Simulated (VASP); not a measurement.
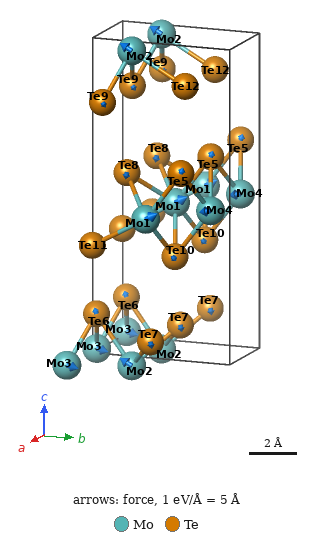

Starting geometry of a crystal of Te₂Mo (a generated structure, set up in Pmn2_1) with the computed forces as blue arrows. The picture is a ball-and-stick view of the cell of the calculation, repeated 2 × 1 × 1 with one cell outlined, seen slightly off an axis.

The run lets cell and atoms move.

All numbers below come from VASP, Kohn-Sham DFT of a periodic cell, PBE with D3(BJ), VASP PAW PBE potentials, recommended.

Input
```
ALGO = Normal ; EDIFF = 1E-6
EDIFFG = -0.01 ; ENCUT = 600
GGA = PE ; IBRION = 2
ISIF = 3 ; ISMEAR = 0
IVDW = 12 ; KPAR = 4
LASPH = True ; LCHARG = False
LREAL = False ; LWAVE = False
NELM = 80 ; NSW = 90
PREC = Accurate ; SIGMA = 0.03
```

Launched with:
```bash
cat potpaw_PBE.64/Mo_sv/POTCAR potpaw_PBE.64/Te/POTCAR > POTCAR
mpirun -np 4 vasp_std > vasp.out
```

Is this structure relaxed? If not, where do the atoms go?

Answer. It isn't relaxed: the largest force vector, on Mo atoms, is 0.13 eV/Å. The final displacements follow the starting forces only in part (cosine between the two patterns 0.30). The largest moves relative to the cell, 0.097 Å, are those of Te5 and Te6. Te6 goes along +c. Largest moves by element: Te 0.097 Å, Mo 0.006 Å. Cell: a 3.477 → 3.466 Å (−0.3 %), b 6.335 → 6.348 Å (+0.2 %), c 13.889 → 13.223 Å (−4.8 %). Volume −4.9 %. Some distances before and after: Mo1–Te8 2.806 → 2.778 Å, Mo3–Te7 2.817 → 2.802 Å, Mo1–Te5 2.705 → 2.694 Å, Mo1–Te11 2.814 → 2.804 Å. The space group stays Pmn2_1 (No. 31). Over 25 geometry steps the energy falls by 8.9 meV per atom. The largest force component goes from 0.11 to 0.0062 eV/Å. Pressure: −1.49 GPa at the start and −0.01 GPa at the end. At step 1 the optimiser overshot: the energy rose above the start, and later steps came back.

Cost: the PBE+D3(BJ) cell relaxation behind this (12 atoms in its input) needed 63 min (wall time) on 4 MPI ranks of Intel Xeon Platinum 8259CL (Skylake/Cascade Lake). The host was shared, so the time is rough.
